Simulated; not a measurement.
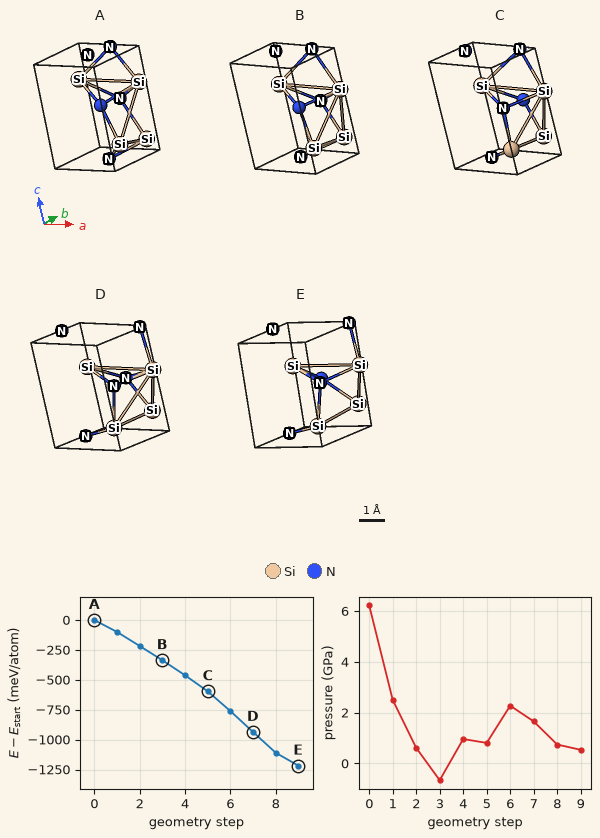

Frames of a relaxation of a crystal of Si3N4 (a generated structure, set up in P1) (coarse preliminary run), marked on the history of the run. A ball-and-stick model of the cell of the calculation, seen slightly off an axis.

Method: DFT PBE, scalar-relativistic, plane waves, PAW. Settings: plane-wave cutoff 420 eV; k-point mesh 8 × 6 × 6; occupations gaussian; smearing width 0.2 eV; no spin polarisation; cell and atoms relaxed; force threshold 0.025 eV/Å; at most 60 steps.

### Describe the path.

The run was cut off at its time limit before it had confirmed the relaxation, so the last structure need not be the relaxed one. Over 9 geometry steps the energy falls by 1218 meV per atom. Largest force component: 4.2 eV/Å at the start, 0.89 eV/Å at the end. The pressure goes from 6.22 to 0.54 GPa. The atom that moves furthest relative to the cell is an N atom (1.10 Å along +a). By element the largest moves are N 1.10 Å, Si 0.62 Å. Cell: a 2.542 → 2.819 Å (+10.9 %), b 5.474 → 5.399 Å (−1.4 %), c unchanged at 5.362 Å, α 118.9° → 118.5°, β 90.5° → 86.8°, γ 87.8° → 83.6°. Volume +8.3 %. Some distances before and after: N–Si 2.281 → 3.552 Å, N–Si 2.361 → 3.609 Å, N–Si 1.962 → 3.099 Å, N–Si 2.137 → 3.226 Å. Among the angles between lasting bonds that change: Si–N–Si 140.1° → 100.6°, Si–N–Si 84.8° → 118.1°, Si–N–Si 93.5° → 125.9°. The space group stays P1 (No. 1). From step 0 to 3: an N atom moves most (0.50 Å), volume +3.7 %, energy −336 meV per atom. From step 3 to 5: an N atom moves most (0.40 Å), volume +0.9 %, energy −260 meV per atom. From step 5 to 7: an N atom moves most (0.43 Å), volume +1.7 %, energy −340 meV per atom. From step 7 to 9: an N atom moves most (0.43 Å), volume +1.7 %, energy −282 meV per atom.

Cost: the PBE cell relaxation behind this (7 atoms in its input) was stopped at its time limit after 4.2 min of wall time on one thread of Intel Xeon Platinum 8259CL (Skylake/Cascade Lake), with a peak memory of 0.58 GiB. The command was `dft run input.yaml --threads 1 --pin off --max-ram 2048MiB --backend cpu --events-out ev --progress --plain --runs-dir out`. The host was shared with other jobs. The program was a development build.
